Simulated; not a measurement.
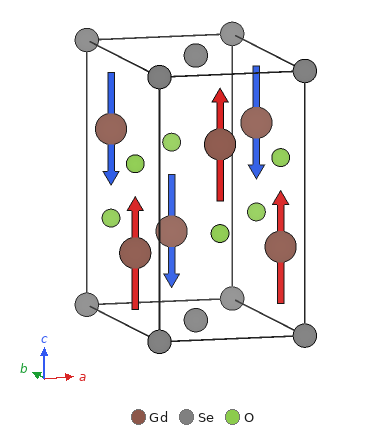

The image is a spheres-only drawing of a crystal, viewed slightly off an axis. The parallelepiped is the cell (the run's own, in a reduced setting). Arrows are the site magnetic moments above 0.25 μB (those induced on non-metal atoms are left out); longer means larger, and red and blue are up and down (without spin-orbit coupling the axis itself is arbitrary).

This is the state reached for Gd₂SeO₂. The numbers come from DFT PBE, scalar-relativistic, plane waves, PAW, using cutoff 420 eV, k-points about 0.23 Å⁻¹ apart, Gaussian smearing of 0.05 eV, collinear spins.

**Name the magnetic order and give the moments.**

Antiferromagnetic (within this cell). Site moments: 2 Gd +6.8 μB and 2 Gd −6.8 μB. The net spin moment of the whole cell is 0.0 μB.

Starting structure: a structure type known for this compound. It was relaxed at fixed volume with DFT PBE, scalar-relativistic, plane waves, PAW.

The PBE fixed-volume relaxation behind this (10 atoms in its input) took 2.3 min of wall time on 4 threads of Arm Neoverse V1, with a peak memory of 1.4 GiB. The host was shared, so the time is rough. The program was a development build.
